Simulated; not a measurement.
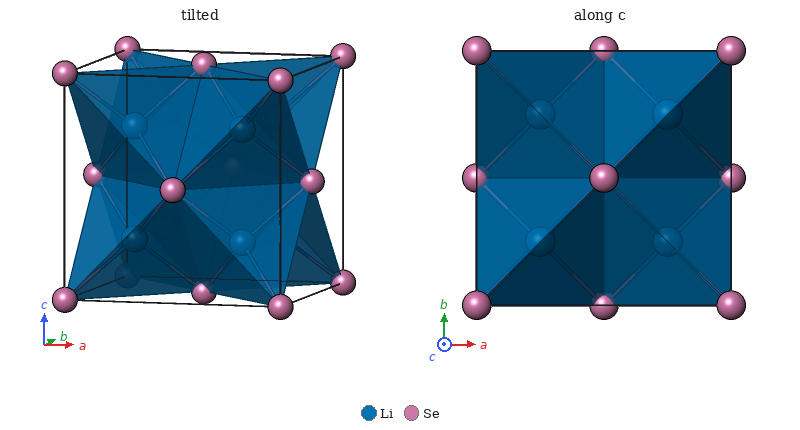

Structure drawing (polyhedral), viewed slightly off an axis and along the c axis. The drawn cell (a repeat of the simulation cell) is drawn as a box.

Li$_{2}$Se, a = 5.927 Å, b = 5.927 Å, c = 6.017 Å, α = 90.00°, β = 90.00°, γ = 90.00°. Strictly the space group is I4/mmm (No. 139, within 0.01 Å). It is a distorted form of a face-centred cubic structure, space group Fm-3m (No. 225) within 0.25 Å: antifluorite. Starting structure: a structure type filled with these elements by a generator (whether the compound takes this form wasn't checked). The cell was then strained or its atoms displaced on purpose. It went into a calculation with the program.

This one geometry was computed with an electronic-structure code (DFT, plane waves, PAW) at three levels of theory: PBE, r2SCAN and HSE06. It was relaxed with r2SCAN and then strained.

How does the band gap change with the level of theory?

Answer. PBE: a gap of 2.92 eV, indirect; r2SCAN: a gap of 3.43 eV, indirect; HSE06: a gap of 3.77 eV, indirect.

Collect the results in a table.

Answer.
| level | cutoff (eV) | k-mesh of the run's cell | gap (eV) | pressure (GPa) |
| --- | --- | --- | --- | --- |
| PBE | 420 | 8×8×8 | 2.92 | 0.9 |
| r2SCAN | 500 | 8×8×8 | 3.43 | 0.5 |
| HSE06 | 420 | 6×6×6 | 3.77 | 0.2 |

Gaps are taken on the k-mesh, the band path or extra points of each run.

Wall time of the runs with 3 atoms in the input: PBE single point, 1.9 s; r2SCAN single point, 4.5 s; HSE06 single point, 76 s. They ran on 2 threads of Arm Neoverse V1. Launch command: `dft run input.yaml --threads 2 --pin off --max-ram 2211MiB --backend cpu --events-out ev --progress --plain --runs-dir out`. This isn't a like-for-like benchmark. The hosts were shared with other jobs. The program was a development build.
